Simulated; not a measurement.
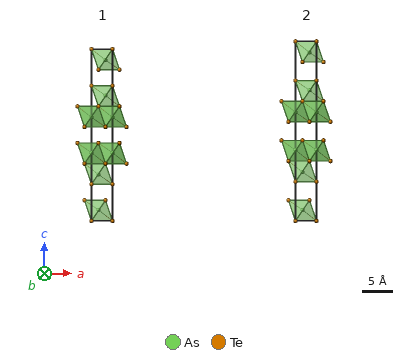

Two geometries of solid Te₃As₂ (built on the tetradymite host type), drawn at one scale. One is the start of a relaxation, the other its converged end. The picture is a polyhedral view of the conventional cell (3 times the calculation's cell), seen along the b axis. Lengths and directions refer to the drawn axes.

Theory: DFT, r2SCAN+rVV10, plane waves, PAW. Settings: plane-wave cutoff 500 eV; k-point mesh 6 × 6 × 6; occupations fermi dirac; smearing width 0.02 eV; no spin polarisation; cell and atoms relaxed; force threshold 0.005 eV/Å.

> Which geometry has the lower energy?

Structure 2 is the relaxed one. After 6 accepted moves (8 points after the start) the energy has fallen by 8.1 meV per atom. The largest force component goes from 0.18 to 0.00082 eV/Å. Pressure: 1.09 GPa at the start and 0.01 GPa at the end. At 2 points the geometry stayed and the basis and grid were re-selected for the new cell (energy shift of 0.2 meV per atom at most each time). The largest moves relative to the cell, 0.15 Å, are those of Te atoms. Largest moves by element: Te 0.15 Å, As 0.06 Å. Cell: a = b unchanged at 4.044 Å, c 28.640 → 29.928 Å (+4.5 %). Volume +4.5 %. Some distances before and after: Te–Te 3.563 → 3.883 Å, As–Te 2.962 → 2.972 Å, As–Te 2.834 → 2.829 Å. The space group stays R-3m (No. 166). The run took 2.1 min on 2 threads of AMD EPYC 7R13 Processor (Zen 3), on a shared host, peak memory 1.2 GiB.
